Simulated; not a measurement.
# What a change does: band-structure calculation on ZnO

System: ZnO (P6₃mc, 4 atoms in the cell).
Method of run 1: DFT, r2SCAN, plane waves, PAW, no spin polarisation.

The structure was built on a prototype by a generator. The geometry comes from this level: r2SCAN. Text and figures count atoms from 1; the logs count them from 0 in places.

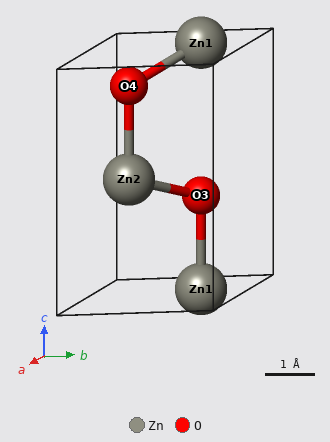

Fig. 1: The input geometry (ball-and-stick view of the cell of the calculation, seen slightly off an axis; atoms are numbered from 1 in the order of the input). Near neighbours in the crystal (not all of them lie inside the picture): Zn has 4 O at 1.97 to 1.98 Å; O has 4 Zn at 1.97 to 1.98 Å.

**The input, run 1**
```yaml
crystal:
  lattice:
    - [3.2353408614, 0.0, 0.0]
    - [-1.6176704307, 2.8018873759, 0.0]
    - [0.0, 0.0, 5.2109518227]
  atoms:
    - { symbol: Zn, position: [0.3333333333, 0.6666666667, -0.0023477534] }
    - { symbol: Zn, position: [0.6666666667, 0.3333333333, 0.4976522466] }
    - { symbol: O, position: [0.3333333333, 0.6666666667, 0.3773477534] }
    - { symbol: O, position: [0.6666666667, 0.3333333333, 0.8773477534] }
kpoints:
  mp_grid: { grid: [12, 12, 6] }
  band_path:
    path:
      - [0.0, 0.0, 0.0]
      - [0.5, 0.0, 0.0]
      - [0.3333333333, 0.3333333333, 0.0]
      - [0.0, 0.0, 0.5]
      - [0.5, 0.0, 0.5]
      - [0.3333333333, 0.3333333333, 0.5]
    npoints: 1
hamiltonian:
  xc: r2scan
scf:
  occupations: { method: fixed }
  n_extra_bands: 5
output:
  forces: true
  stress: true
  eigenvalues: true
```

Command:
```bash
dft run input.yaml --threads 2 --pin off --max-ram 3686MiB --backend cpu --events-out ev --progress --plain --runs-dir out
```

Hardware: 2 threads of Intel Xeon (Sapphire Rapids), 192 GiB of memory available, shared host.

**Output, shortened to warnings, some set-up lines, iterations and results (run 1)**
```
Basis set: ecut = 500 eV, 1165 PW (Γ), exchange–correlation on 96×96×160 points (64 copies of the dense FFT grid, shifted against one another)
Symmetry: 12 space group operations
k-points: 76 of 864 (time reversal used)
Initial density: superposition of atomic densities (neutral atoms: chi_scale 0, normalization atom), corrected by the library's trained network
[...]
SCF iter   1: F=—  HF=-7789.832089 eV  |F-HF|=—  |Δ(HF+E_count)|=         —  Δρ=2.03e-2  dr2=9.46e-2  dr2_τ=1.00e-1  ethr=1.77e-3  ⟨swp⟩=4.9  Hψ=6787  notcnv=0  defer=216
SCF iter   2: F=—  HF=-7789.856596 eV  |F-HF|=—  |Δ(HF+E_count)|=   2.45e-2  Δρ=4.90e-3  dr2=9.20e-3  dr2_τ=6.76e-4  ethr=2.63e-4  ⟨swp⟩=2.2  Hψ=3760  notcnv=0  defer=212
SCF iter   3: F=—  HF=-7789.854011 eV  |F-HF|=—  |Δ(HF+E_count)|=   2.59e-3  Δρ=4.75e-3  dr2=5.29e-3  dr2_τ=2.13e-4  ethr=2.56e-5  ⟨swp⟩=2.0  Hψ=3044  notcnv=0  defer=224
SCF iter   4: F=—  HF=-7789.852856 eV  |F-HF|=—  |Δ(HF+E_count)|=   1.16e-3  Δρ=5.39e-4  dr2=1.10e-4  dr2_τ=2.73e-5  ethr=1.47e-5  ⟨swp⟩=3.0  Hψ=3008  notcnv=0  defer=225
SCF iter   5: F=—  HF=-7789.852927 eV  |F-HF|=—  |Δ(HF+E_count)|=   7.02e-5  Δρ=2.88e-4  dr2=2.22e-5  dr2_τ=1.97e-6  ethr=3.05e-7  ⟨swp⟩=2.5  Hψ=3067  notcnv=0  defer=139
SCF iter   6: F=—  HF=-7789.852949 eV  |F-HF|=—  |Δ(HF+E_count)|=   2.19e-5  Δρ=4.52e-5  dr2=1.19e-6  dr2_τ=1.99e-8  ethr=6.16e-8  ⟨swp⟩=2.0  Hψ=2666  notcnv=0  defer=76
SCF iter   7: F=—  HF=-7789.852949 eV  |F-HF|=—  |Δ(HF+E_count)|=   3.90e-7  Δρ=1.65e-5  dr2=1.09e-7  dr2_τ=7.80e-9  ethr=3.30e-9  ⟨swp⟩=2.1  Hψ=2885  notcnv=0  defer=76
SCF iter   8: F=-7789.852949 eV  HF=-7789.852949 eV  |F-HF|=3.98e-8  |Δ(HF+E_count)|=   2.14e-8  Δρ=1.07e-5  dr2=5.32e-8  dr2_τ=4.11e-9  ethr=2.78e-10  ⟨swp⟩=8.7  Hψ=8656  …
SCF 1 converged in 8 iterations: F = -7789.852949 eV  dr2 = 5.32e-8
NSCF: frozen V_eff on 6 k-points
SCF converged after 8 iterations
Free energy (F): -7789.852949 eV
Harris-Foulkes:  -7789.852949 eV  (|F-HF|=3.98e-8)
Internal energy: -7789.852949 eV  (E = F + TS)
E sigma→0 (E₀):  -7789.852949 eV
Fermi energy:    6.968895 eV
--- Per-component energies (eV) ---
  E_band       = 49.653961
  E_kinetic    = 612.818104
  E_local      = -4005.934541  (includes V_loc(G=0)·N_el)
  E_nonlocal   = 1342.601394
  E_hartree    = 1653.186700
  E_xc         = -392.762956
  E_vxc        = -315.765695  (∫ρ·V_xc dr)
  E_paw        = -4029.070108  (= ΣΔE_a)
  E_vpaw       = -909.579434  (= ΣTr[D̂ρ^β])
  E_aug_tail   = 0.001863  (compensation charges beyond the density's cutoff)
  E_vtau       = 19.147132  (kinetic-family band-sum trace: ∫τ·v_τ [+ j·A + Jᵃ·Aᵃ] dr)
  E_ewald      = -2970.264286
  E_core_change = -0.429119  (= ΣΔE_core)
  E_smearing   = -0.000000  (= −TS)
  E_closure    = -0.000000  (closes the sum)
  Σ components = -7789.852949   (vs F -7789.852949, Δ=0.00e0)
--- Forces (eV/Å), atoms counted from 1 ---
  atom   1  Zn     0.00000000     0.00000000     0.00111018
  atom   2  Zn     0.00000000    -0.00000000     0.00111018
  atom   3  O     -0.00000000    -0.00000000    -0.00120390
  atom   4  O      0.00000000     0.00000000    -0.00120390
  max |Σ_I F_I| component: 1.87e-4 eV/Å
--- Stress (GPa, compression-positive) ---
       -0.000865       0.000000       0.000000
        0.000000      -0.000865      -0.000000
        0.000000      -0.000000       0.000357
  P = ⅓ Tr σ = -0.0005 GPa (-0.005 kbar)
```

The input of run 2 differs as follows (lines with − go, lines with + come):
```diff
-  xc: r2scan
+  xc: pbe
```

Predict how the results change.

The total energies belong to different methods, so their difference says nothing on which is more stable or more accurate. The gap on the mesh goes from 1.24 to 0.81 eV. The pressure goes from 0.00 to 6.07 GPa. The functional changes from r2SCAN to PBE. The SCF takes 6 iterations against 8. The default cutoff goes from 500 to 420 eV with the change. The plane waves at Γ go from 1165 to 941. On the same kind of shared host run 2 took about 0.36 times as long.

**Output, shortened to warnings, some set-up lines, iterations and results (run 2)**
```
Basis set: ecut = 420 eV, 941 PW (Γ), exchange–correlation on 48×48×72 points (8 copies of the dense FFT grid, shifted against one another)
Symmetry: 12 space group operations
k-points: 76 of 864 (time reversal used)
Initial density: superposition of atomic densities (neutral atoms: chi_scale 0, normalization atom), corrected by the library's trained network
[...]
SCF iter   1: F=—  HF=-7773.654131 eV  |F-HF|=—  |Δ(HF+E_count)|=         —  Δρ=6.74e-4  dr2=6.43e-5  ethr=1.77e-3  ⟨swp⟩=5.2  Hψ=6915  notcnv=0  defer=222
SCF iter   2: F=—  HF=-7773.655278 eV  |F-HF|=—  |Δ(HF+E_count)|=   1.15e-3  Δρ=4.09e-4  dr2=2.60e-5  ethr=1.79e-7  ⟨swp⟩=2.8  Hψ=4492  notcnv=0  defer=226
SCF iter   3: F=—  HF=-7773.655358 eV  |F-HF|=—  |Δ(HF+E_count)|=   8.01e-5  Δρ=2.34e-4  dr2=1.11e-5  ethr=7.23e-8  ⟨swp⟩=2.0  Hψ=2895  notcnv=0  defer=226
SCF iter   4: F=—  HF=-7773.655396 eV  |F-HF|=—  |Δ(HF+E_count)|=   3.79e-5  Δρ=1.01e-4  dr2=2.23e-6  ethr=3.09e-8  ⟨swp⟩=2.0  Hψ=2857  notcnv=0  defer=226
SCF iter   5: F=—  HF=-7773.655403 eV  |F-HF|=—  |Δ(HF+E_count)|=   6.86e-6  Δρ=2.62e-5  dr2=2.01e-7  ethr=6.20e-9  ⟨swp⟩=2.0  Hψ=2917  notcnv=0  defer=226
SCF iter   6: F=-7773.655403 eV  HF=-7773.655403 eV  |F-HF|=5.36e-8  |Δ(HF+E_count)|=   4.51e-7  Δρ=1.28e-5  dr2=5.74e-8  ethr=2.78e-10  ⟨swp⟩=9.0  Hψ=8923  notcnv=0
SCF 1 converged in 6 iterations: F = -7773.655403 eV  dr2 = 5.74e-8
NSCF: frozen V_eff on 6 k-points
SCF converged after 6 iterations
Free energy (F): -7773.655403 eV
Harris-Foulkes:  -7773.655403 eV  (|F-HF|=5.36e-8)
Internal energy: -7773.655403 eV  (E = F + TS)
E sigma→0 (E₀):  -7773.655403 eV
Fermi energy:    7.343003 eV
--- Per-component energies (eV) ---
  E_band       = 68.827086
  E_kinetic    = 612.398740
  E_local      = -3991.603101  (includes V_loc(G=0)·N_el)
  E_nonlocal   = 1335.451375
  E_hartree    = 1641.052856
  E_xc         = -420.215787
  E_vxc        = -290.214840  (∫ρ·V_xc dr)
  E_paw        = -3980.479392  (= ΣΔE_a)
  E_vpaw       = -879.312339  (= ΣTr[D̂ρ^β])
  E_aug_tail   = 0.004192  (compensation charges beyond the density's cutoff)
  E_ewald      = -2970.264286
  E_smearing   = -0.000000  (= −TS)
  E_closure    = 0.000000  (closes the sum)
  Σ components = -7773.655403   (vs F -7773.655403, Δ=0.00e0)
--- Forces (eV/Å), atoms counted from 1 ---
  atom   1  Zn     0.00000000     0.00000000     0.00316871
  atom   2  Zn     0.00000000    -0.00000000     0.00316871
  atom   3  O     -0.00000000    -0.00000000    -0.00319974
  atom   4  O      0.00000000     0.00000000    -0.00319974
  max |Σ_I F_I| component: 6.21e-5 eV/Å
--- Stress (GPa, compression-positive) ---
        6.021286       0.000000       0.000000
        0.000000       6.021286       0.000000
        0.000000       0.000000       6.163817
  P = ⅓ Tr σ = 6.0688 GPa (60.688 kbar)
```

**The two runs side by side**

```tsv
quantity	run 1	run 2
outcome	converged	converged
free energy per atom (eV)	−1947.4632	−1943.4139
gap on the mesh (eV)	1.24	0.81
pressure (GPa)	0.00	6.07
largest force (eV/Å)	0.001	0.003
SCF iterations	8	6
irreducible k-points	76	76
plane waves at Γ	1165	941
wall time (shared host)	12 s	4.4 s
```

For run 2: The cell is under a pressure of 6.1 GPa at this level, so it is not at its volume of zero pressure.
